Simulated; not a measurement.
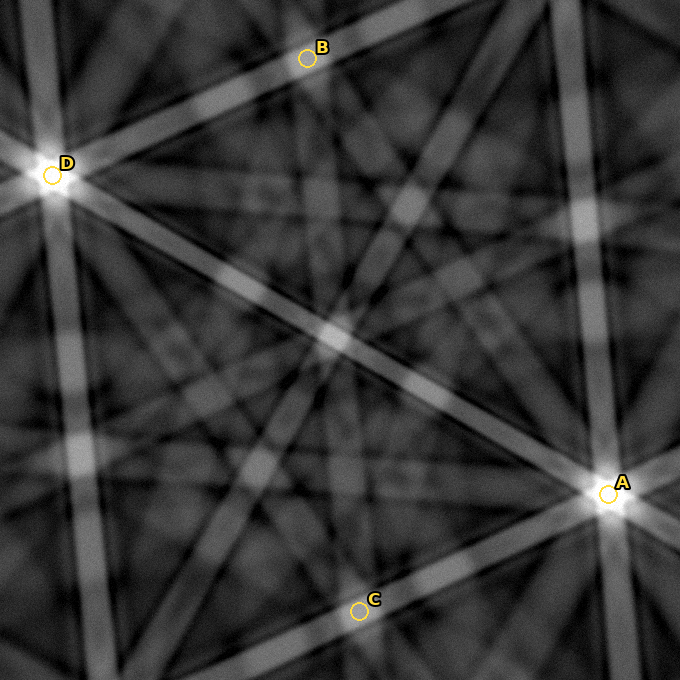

Simulated Kikuchi (electron backscatter) pattern at 10 kV: kinematic bands of width 2θ(Bragg) in gnomonic projection, seen from the camera side; the frame spans ±37° from its centre. Crystal: Ca, space group Im-3m (No. 229), a = 4.229 Å. Structure: the input geometry of an electronic-structure calculation (not necessarily at equilibrium); the starting structure was generated, so it need not be a known form of this composition.

```
Ca
1.0
     4.22860    0.00000    0.00000
     0.00000    4.22860    0.00000
     0.00000    0.00000    4.22860
Ca
2
Cartesian
  0.0000 0.0000 0.0000
  2.1143 2.1143 2.1143
```

Pole A is [11-1] and pole B is [131].

Question: Index the poles C and D.

Answer: C is [31-1], 29.5° from A and 63.0° from B. D is [111], 70.5° from A and 29.5° from B.

Question: Which band joins A and C, and how wide is it?

Answer: It comes from the planes common to both zones. The strongest order is 0 1 1 with d = 2.990 Å, so the band is 2θ = 2.3° wide (λ = 0.1220 Å). Other orders of the same planes (0 2 2) lie on the same centre line with other widths.

Timing: the calculation behind this took 1.6 s on 2 threads (processor not recorded). The program was a development build.
